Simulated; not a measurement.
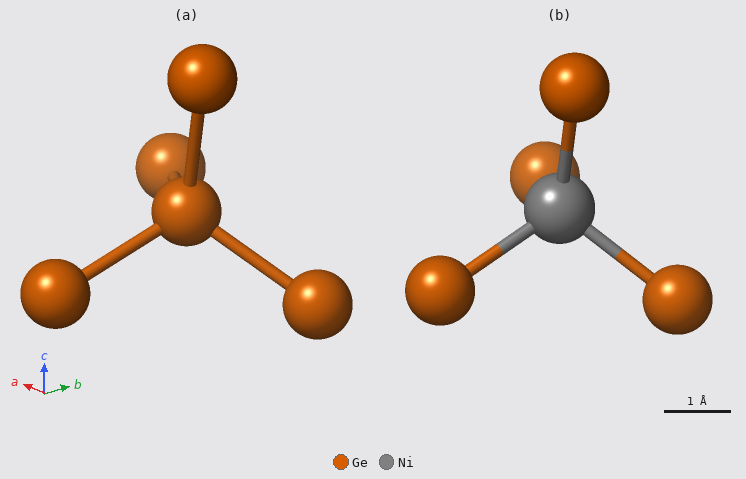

Left: perfect Ge. Right: the same region with one point defect, after relaxing the atoms in a supercell of 64 sites. A ball-and-stick model of the atoms within 3.3 Å of one point, seen from a free direction.

Theory: DFT, PBEsol, PAW, plane waves. Set-up: plane-wave cutoff 420 eV; k-point mesh 1 × 1 × 1; mesh shifted by (0.25, 0.25, 0.25); collinear spin. Fermi-Dirac smearing of 0.01 eV. A uniform background neutralises the charged cell. The axes drawn are those of the host's conventional cell.

Question: What kind of defect was made?

Answer: A germanium atom is replaced by nickel.

The charge state of the cell is +1.

Question: What does the relaxation do around it?

Answer: In the host the Ge atom has 4 Ge at 2.46 Å; the Ni atom ends with 4 Ge at 2.24 to 2.27 Å. Of the host's atoms, a germanium atom moves furthest from its site, by 0.22 Å. The Ni atom itself moves about 0.06 Å from where it was put, the exact value depending on how a shift of the host is counted. The cell's net moment is 0.77 μB.

Limits of the set-up: the cell is charged, on a uniform background, and energies carry no finite-size correction.

The PBEsol relaxation behind this (64 atoms in its input) took 27 s (wall time) on one NVIDIA GB300 GPU, with 8 threads of Arm Neoverse V2. The command was `dft run in.yaml --threads 8 --pin off --max-ram 118750MiB --runs-dir r --events-out ev --progress --plain --backend cuda --devices 0,`. The machine was shared, so the time is rough. The program was a development build.
